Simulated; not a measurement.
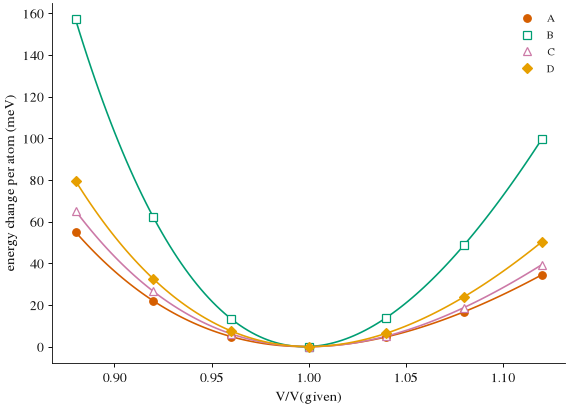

Plotted: energy change per atom against V/V(given), with one curve for each element, for In, Pb, Pd and Tl (all in space group P6_3/mmc (No. 194)). The labels are replaced by letters.

Method: plane-wave DFT, scalar-relativistic PAW made under PBE with cores redone for the functional, no dispersion; the given relaxed cell is scaled uniformly, energy at zero smearing counts from the unscaled cell, pressure at the given Fermi-Dirac smearing is positive in compression. Level: r2SCAN, no spin polarisation.

```
       setting   value
   wave cutoff  500 eV
smearing width  0.1 eV
```

Which letter stands for which compound?

A: Tl; B: Pd; C: In; D: Pb.

Time and hardware: 28 timed runs behind this (r2SCAN equation of state) took 25 to 47 s of wall time each (median 34 s), on one thread of Intel Xeon Platinum 8259CL (Skylake/Cascade Lake). Shared hosts; development build.
